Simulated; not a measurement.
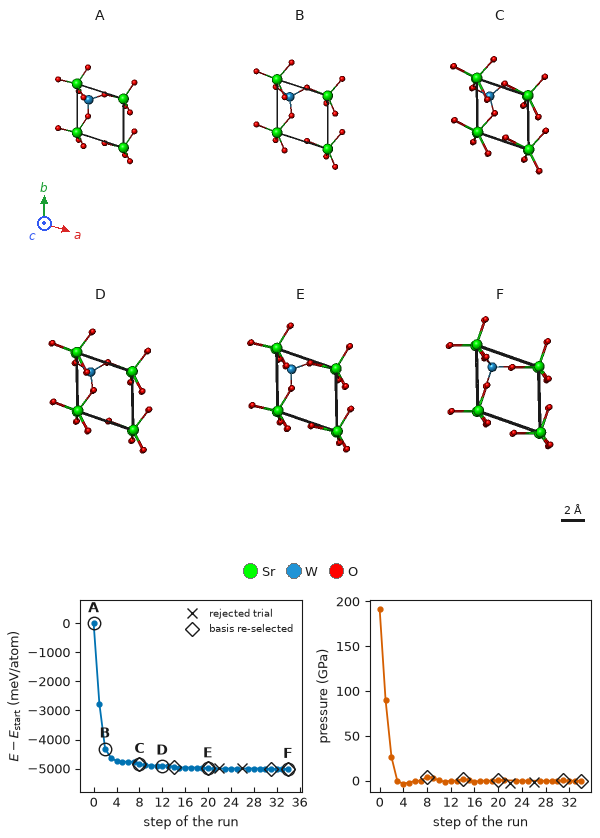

Frames of a relaxation of crystalline SrWO4 (built on the VBO4-82 type type), marked on the history of the run. Style: ball-and-stick. Shown: the cell of the calculation, along the c axis.

All numbers below come from DFT, PBEsol, plane waves, PAW.

The input:
```yaml
crystal:
  lattice:
    - [-2.45348878, 2.45348878, 3.66897199]
    - [2.45348878, -2.45348878, 3.66897199]
    - [2.45348878, 2.45348878, -3.66897199]
  atoms:
    - { symbol: Sr, position: [0.0, 0.0, 0.0] }
    - { symbol: W, position: [0.25, 0.75, 0.5] }
    - { symbol: O, position: [0.13875326, 0.7652747, 0.17309853] }
    - { symbol: O, position: [0.03434527, 0.86124674, 0.62652144] }
    - { symbol: O, position: [0.59217617, 0.96565473, 0.82690147] }
    - { symbol: O, position: [0.2347253, 0.40782383, 0.37347856] }
kpoints:
  mp_grid: { grid: [6, 6, 6] }
hamiltonian:
  xc: pbesol
scf:
  occupations: { method: fermi_dirac, width: 0.03 }
relax:
  f_tol: 0.01
  cell: {}
  max_steps: 120
```

Run as
```bash
dft run input.yaml --threads 2 --pin off --max-ram 2211MiB --backend cpu --events-out ev --progress --plain --runs-dir out
```

**Describe the path.**

The largest moves relative to the cell, 0.68 Å, are those of O3, O4, O5 and O6. O3 goes roughly along [0 1 1]. Sr and W stay in place. The volume changes by +146.7 %, with a = b = c 5.050 → 6.761 Å (+33.9 %), α 121.9° → 120.2°, β 121.9° → 120.2°, γ 86.8° → 89.7°. Near-neighbour distances that change, for instance: Sr1–W2 3.063 → 4.137 Å, Sr1–O3 1.736 → 2.358 Å, W2–O3 1.482 → 1.779 Å. Among the angles between lasting bonds that change: Sr1–O6–W2 144.2° → 179.8°. Within 0.06 Å the space group is I-4 at the start and F-43m at the end; at a tighter tolerance it can be lower. The energy falls by 5015 meV per atom in 27 accepted moves (34 points after the start). Largest force component: 15 eV/Å at the start, 0.00017 eV/Å at the end. Pressure: 191.91 GPa at the start and −0.01 GPa at the end. The line search rejected the trial steps at points 22, 26 of the run, counted from 0. The SCF was repeated 5 times at an unchanged geometry on a basis and grid sized afresh for the cell, which shifted the energy by 78.3 meV per atom at most. Cost: 3.1 min on 2 threads of Arm Neoverse V2 (shared host), peak memory 0.53 GiB. Energy changes below include the shifts from bases selected anew. From step 0 to 2: O atoms move most (0.31 Å), volume +29.3 %, energy −4312 meV per atom. From step 2 to 8: O atoms move most (0.36 Å), volume +4.9 %, energy −531 meV per atom. From step 8 to 12: O atoms move most (0.35 Å), volume +28.1 %, energy −56.8 meV per atom. From step 12 to 20: O atoms move most (0.38 Å), volume +22.2 %, energy −95.3 meV per atom. From step 20 to 34: O atoms move most (0.63 Å), volume +16.3 %, energy −20.1 meV per atom.

```
step  E − E(0), meV/atom  largest force component, eV/Å  pressure, GPa  volume, Å³/atom                      note
   0                0.00                        15.3657         191.91           14.724                          
   1            -2761.64                         8.4692          90.18           16.909                          
   2            -4312.18                         2.9673          26.34           19.034                          
   3            -4623.48                         2.8890          -0.59           19.689                          
   4            -4739.21                         0.5162          -3.17           20.949                          
   5            -4761.34                         0.2086          -2.00           20.291                          
   6            -4764.29                         0.0114          -0.10           19.982                          
   7            -4764.37                         0.0015          -0.01           19.960                          
   8            -4842.72                         0.0044           4.61           19.960  same geometry, new basis
   9            -4876.96                         0.0296           3.20           21.499                          
  10            -4900.40                         0.1440           0.41           24.039                          
  11            -4897.17                         0.1513          -1.09           25.820                          
  13            -4899.53                         0.0043          -0.01           25.557                          
  14            -4946.93                         0.0044           1.92           25.557  same geometry, new basis
  15            -4962.77                         0.0358           1.20           27.788                          
  16            -4963.26                         0.3009          -1.13           30.784                          
  18            -4964.77                         0.0374           0.12           31.078                          
  19            -4964.25                         0.0021          -0.03           31.227                          
  20            -4994.75                         0.0015           0.91           31.227  same geometry, new basis
  21            -4999.75                         0.0131           0.57           32.981                          
  23            -5000.40                         0.0283           0.18           34.506                          
  24            -4999.52                         0.0188           0.03           35.442                          
  25            -4998.53                         0.0328           0.02           35.905                          
  26            -4994.68                         0.5268          -1.11           36.268                  rejected
  28            -4998.16                         0.0430          -0.13           36.057                          
  29            -4998.48                         0.0111           0.02           35.974                          
  30            -4998.39                         0.0003           0.00           36.002                          
  31            -5014.50                         0.0007           0.30           36.002  same geometry, new basis
  33            -5014.31                         0.0002          -0.02           36.326                          
  34            -5014.81                         0.0002          -0.01           36.326  same geometry, new basis
```
